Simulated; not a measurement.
System ThRu₂ (space group Fd-3m, No. 227); source of the atomic positions: the input geometry of an electronic-structure calculation (not necessarily at equilibrium).

```yaml
crystal:
  lattice:
    - [7.89002, 0.00000, 0.00000]
    - [0.00000, 7.89002, 0.00000]
    - [0.00000, 0.00000, 7.89002]
  atoms:
    - { symbol: Th, position: [0.25000, 0.25000, 0.25000] }
    - { symbol: Th, position: [0.50000, 0.00000, 0.50000] }
    - { symbol: Ru, position: [0.12500, 0.62500, 0.12500] }
    - { symbol: Ru, position: [0.12500, 0.87500, 0.37500] }
    - { symbol: Ru, position: [0.37500, 0.62500, 0.37500] }
    - { symbol: Ru, position: [0.37500, 0.87500, 0.12500] }
    - { symbol: Th, position: [0.25000, 0.75000, 0.75000] }
    - { symbol: Th, position: [0.50000, 0.50000, 0.00000] }
    - { symbol: Ru, position: [0.12500, 0.12500, 0.62500] }
    - { symbol: Ru, position: [0.12500, 0.37500, 0.87500] }
    - { symbol: Ru, position: [0.37500, 0.12500, 0.87500] }
    - { symbol: Ru, position: [0.37500, 0.37500, 0.62500] }
    - { symbol: Th, position: [0.75000, 0.25000, 0.75000] }
    - { symbol: Th, position: [0.00000, 0.00000, 0.00000] }
    - { symbol: Ru, position: [0.62500, 0.62500, 0.62500] }
    - { symbol: Ru, position: [0.62500, 0.87500, 0.87500] }
    - { symbol: Ru, position: [0.87500, 0.62500, 0.87500] }
    - { symbol: Ru, position: [0.87500, 0.87500, 0.62500] }
    - { symbol: Th, position: [0.75000, 0.75000, 0.25000] }
    - { symbol: Th, position: [0.00000, 0.50000, 0.50000] }
    - { symbol: Ru, position: [0.62500, 0.12500, 0.12500] }
    - { symbol: Ru, position: [0.62500, 0.37500, 0.37500] }
    - { symbol: Ru, position: [0.87500, 0.12500, 0.37500] }
    - { symbol: Ru, position: [0.87500, 0.37500, 0.12500] }
```

Bonds are taken as Ru–Ru below 3.1 Å; Th is left out of the net, as the electropositive filling of the structure; no other contact counts. The graph is simplified in the usual way: terminal and isolated atoms are pruned, two-connected atoms become edges.

What net does this leave?

The result is a uninodal 6-connected, three-periodic net: Ru is a 6-connected node. It is the crs net, known from the B net of the cubic Laves phase and of pyrochlore. It is a single net, without interpenetration.

```json
{"node": "Ru", "links": "6", "point symbol": "3⁶·6⁶·7³", "coordination sequence": "6 18 48 78"}
```

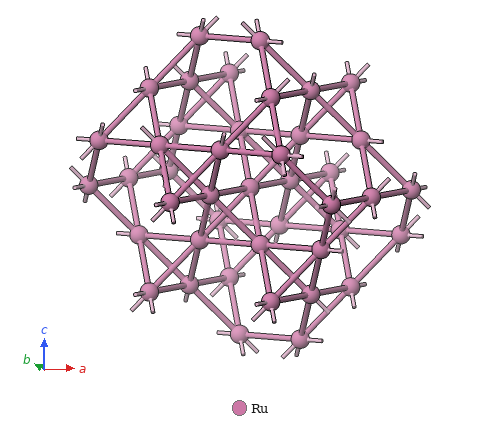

Nodes are coloured by topological kind. Short stubs are edges that leave the cut-out.

Cost: a run of the PBEsol single point behind this (6 atoms in its input) took 2.7 s on 4 threads of Arm Neoverse V2. Launch command: `dft run input.yaml --threads 4 --pin off --max-ram 8192MiB --backend cpu --events-out ev --progress --plain --runs-dir out`. The host was shared, so the time is rough. The program was a development build.
